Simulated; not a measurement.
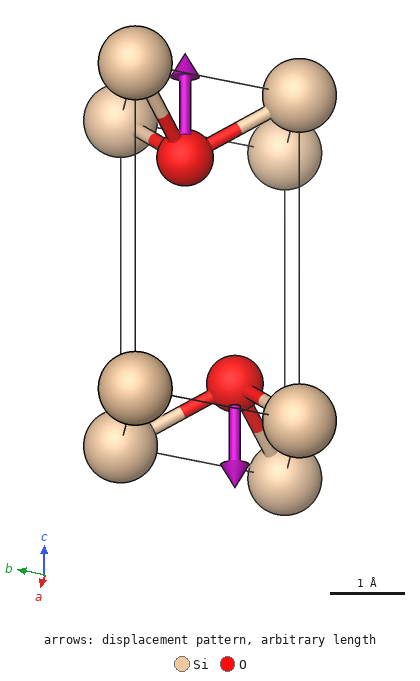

Lattice vibrations of solid SiO$_{2}$ (a generated structure), at the zone centre. The optical levels lie at 539 (×2), 556 (×2), 693, 838 cm⁻¹. One mode is drawn. The purple arrows are the displacements of the atoms (eigenvector over the root of the mass), of arbitrary overall length and sign. The picture is a ball-and-stick view of the cell of the calculation, seen from a free direction.

All numbers below come from DFT PBE+D3(BJ), scalar-relativistic, plane waves, PAW. Set-up: plane-wave cutoff 420 eV; k-point mesh 12 × 12 × 6; occupations fixed; no spin polarisation.

Frequencies are those without the non-analytic (LO–TO) term.

To which level does it belong?

Answer. The level at 693 cm⁻¹. This is the A₁g mode, optical level 3 of 4, counted from below, Raman-active by symmetry. The Si atoms stay at rest; all motion is along c; atoms of one kind move against one another, with no net shift of their sublattice.

Time and hardware: the PBE+D3(BJ) phonon run behind this needed 2.3 min (wall time) on one thread of Intel Xeon 6975P-C (Granite Rapids), with a peak memory of 0.83 GiB. The host was shared, so the time is rough. The program was a development build.
